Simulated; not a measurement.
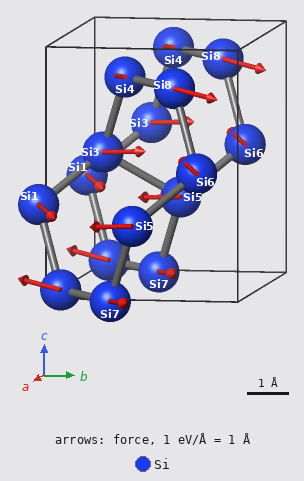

Starting geometry of solid Si (a generated structure, set up in Cmce) (coarse preliminary run) with the computed forces as red arrows. Style: ball-and-stick. Shown: the cell of the calculation, repeated 2 × 1 × 1 with one cell outlined, slightly off an axis.

Computed with DFT PBE, scalar-relativistic, plane waves, PAW. Settings: plane-wave cutoff 420 eV; k-point mesh 4 × 4 × 4; occupations gaussian; smearing width 0.1 eV; no spin polarisation; cell and atoms relaxed; force threshold 0.04 eV/Å; at most 70 steps.

> What follows when this structure is relaxed?

It isn't relaxed: the largest force vector, on Si atoms, is 1.37 eV/Å. The atoms end up moving mostly along the starting forces (cosine between the two patterns 0.87). The largest moves relative to the cell, 0.042 Å, are those of Si atoms. Cell: a = b 4.774 → 5.105 Å (+6.9 %), c 6.288 → 6.703 Å (+6.6 %), γ 97.4° → 98.5°. Volume +21.6 %. Near-neighbour distances that change, for instance: Si–Si 2.182 → 2.390 Å, Si–Si 2.231 → 2.384 Å, Si–Si 2.228 → 2.358 Å. Bond angles that change, for instance: Si–Si–Si 115.8° → 113.6°, Si–Si–Si 105.6° → 107.6°. The space group stays Cmce (No. 64). The energy falls by 2.171 eV per cell of the calculation in 3 accepted moves (5 points after the start). The largest force component goes from 1.3 to 0.0037 eV/Å. Pressure: 24.65 GPa at the start and 0.12 GPa at the end. The line search rejected the trial step at point 3 of the run, counted from 0. At 1 point the geometry stayed and the basis and grid were re-selected for the new cell (energy shift of 15.8 meV per cell of the calculation at most each time).

Run time: the PBE cell relaxation behind this (8 atoms in its input) took 26 s of wall time on one thread of Arm Neoverse V2, with a peak memory of 0.38 GiB. The command was `dft run input.yaml --threads 1 --pin off --max-ram 2560MiB --backend cpu --events-out ev --progress --plain --runs-dir out`. The host was shared, and the program was a development build.
